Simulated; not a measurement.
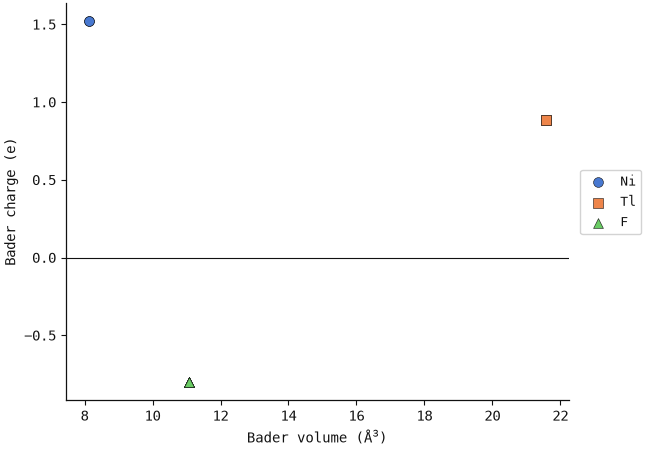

Bader charges of the atoms (positive: electrons lost), against the volumes of their basins.

The material is TlNiF₃, space group Pm-3m (No. 221), 10 atoms in the cell.

DFT with r2SCAN, PAW plane waves, Ueff = 4.44 eV on Ni d, spin-polarised, 6×6×3 k mesh, 500 eV cutoff, Gaussian smearing of 0.025 eV.

Which way does charge flow, and how much?

The Bader charges are Ni +1.52 e, Tl +0.89 e and F −0.80 e. Summed over the cell, Ni gives up most (3.0 e) and F takes most (4.8 e).

Which atoms take the most room?

Tl has the largest basins, 21.6 Å³ on average, and Ni the smallest, 8.1 Å³.

The structure was built from a prototype or by substitution, so it need not be a known phase. The cell is at 10 GPa in this functional. Spin-orbit coupling is left out, which matters for Tl.

The run behind this (10 atoms in its input) needed 47 s on 2 threads (processor not recorded). The program was a development build.
